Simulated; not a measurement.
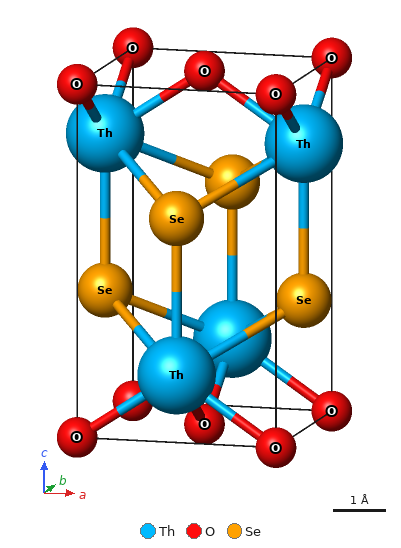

Ball-and-stick representation of a periodic structure, projected slightly off an axis. Atoms at the boundary of the conventional unit cell (the box) are drawn once for each face, edge or corner they touch.

Which compound is drawn?

Answer. ThSeO. The cell holds 2 Th, 2 Se, 2 O, counting shared atoms by their share.

What kind of lattice is this?

Answer. Primitive tetragonal.

What is the Hermann-Mauguin symbol of the space group?

Answer. P4/nmm (No. 129), with Th on 2c, O on 2a and Se on 2c.

Which textbook structure type do you recognise?

Answer. PbFCl type.

The structure comes from a structure type known for this compound. It was relaxed at fixed volume with DFT PBE, scalar-relativistic, plane waves, PAW.

At this level of theory the cell isn't at rest (compressed, at 8 GPa), so its distances can differ from those at equilibrium, the more so the softer the solid.

Cost: a run of the PBE fixed-volume relaxation behind this (6 atoms in its input) needed 13 s of wall time on 4 threads of Arm Neoverse V2, with a peak memory of 0.56 GiB. The host was shared with other jobs. The program was a development build.
